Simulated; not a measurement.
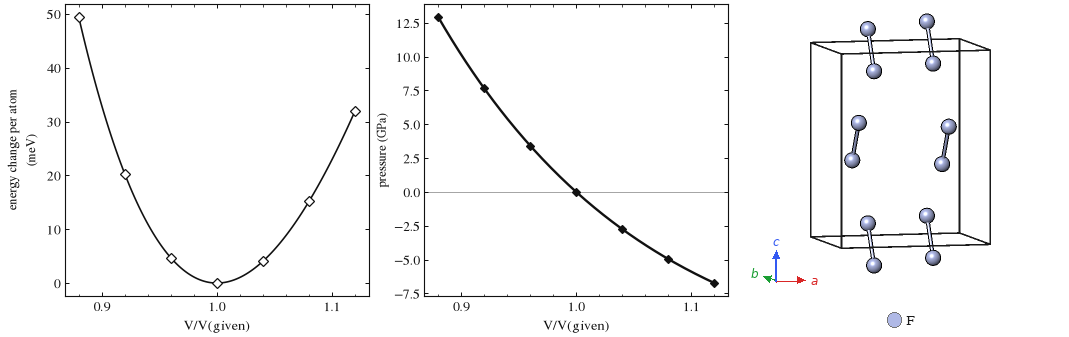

**Figure.** Energy change per atom and pressure against V/V(given) for F, space group C2/c (No. 15). The conventional cell is drawn beside the plot.

V(given) is 11.45 Å³/atom.

A third-order Birch–Murnaghan fit gives V0 = 11.45 Å³/atom, B0 = 76.3 GPa and B′ = 4.4. The energy change per atom is 49.45 meV at V/V(given) 0.88 and 31.99 meV at 1.12; the lowest computed point is at V/V(given) 1.00 (0.00 meV), in a single well. The pressure falls from 12.94 GPa at V/V(given) 0.88 to −6.73 GPa at 1.12, and changes sign near 1.00.

Method: plane-wave DFT, scalar-relativistic PAW made under PBE with cores redone for the functional, no dispersion; the given relaxed cell is scaled uniformly, energy at zero smearing counts from the unscaled cell, pressure at the given Fermi-Dirac smearing is positive in compression. Level: LDA, no spin polarisation.

```tsv
setting	value
wave cutoff	420 eV
smearing width	0.05 eV
k mesh	11×11×5
```

The given structure:
```
CELL_PARAMETERS angstrom
2.44145 -1.52497 0.25071
2.44145 1.52497 0.25071
-0.71375 0.00000 6.07544
ATOMIC_POSITIONS crystal
F 0.89671 0.60448 0.10221
F 0.39552 0.10329 0.39779
F 0.10329 0.39552 0.89779
F 0.60448 0.89671 0.60221
```

Caveats: bonds stretch with the cell, so the curve is stiffer than the relaxed crystal.

One of the inputs:
```
crystal:
  lattice:
    - [2.4084557023, -1.5043562488, 0.247320206]
    - [2.4084557023, 1.5043562488, 0.247320206]
    - [-0.7041011252, 0.0, 5.9933249272]
  atoms:
    - { symbol: F, position: [0.8967117595, 0.6044793703, 0.1022110163] }
    - { symbol: F, position: [0.3955206297, 0.1032882405, 0.3977889837] }
    - { symbol: F, position: [0.1032882405, 0.3955206297, 0.8977889837] }
    - { symbol: F, position: [0.6044793703, 0.8967117595, 0.6022110163] }
hamiltonian:
  xc: lda
  pseudopotentials:
    kind: paw
    paw:
      F: "pseudopotentials/F.paw"
basis:
  ecutwfc: 420
  fft_grid_basis: typed
kpoints:
  mp_grid: { grid: [11, 11, 5], shift: [0, 0, 0] }
magnetization:
  spin_polarized: false
scf:
  occupations: { method: fermi_dirac, width: 0.05 }
output:
  stress: true
  write_density: true
  write_potential: true
  elf: true
  volumetric_format: npy
```

Cost: 7 timed runs behind this (inputs of 4 atoms) took 2.9 to 4.7 s of wall time each (median 4.1 s), on 2 threads (processor not recorded). The program was a development build.
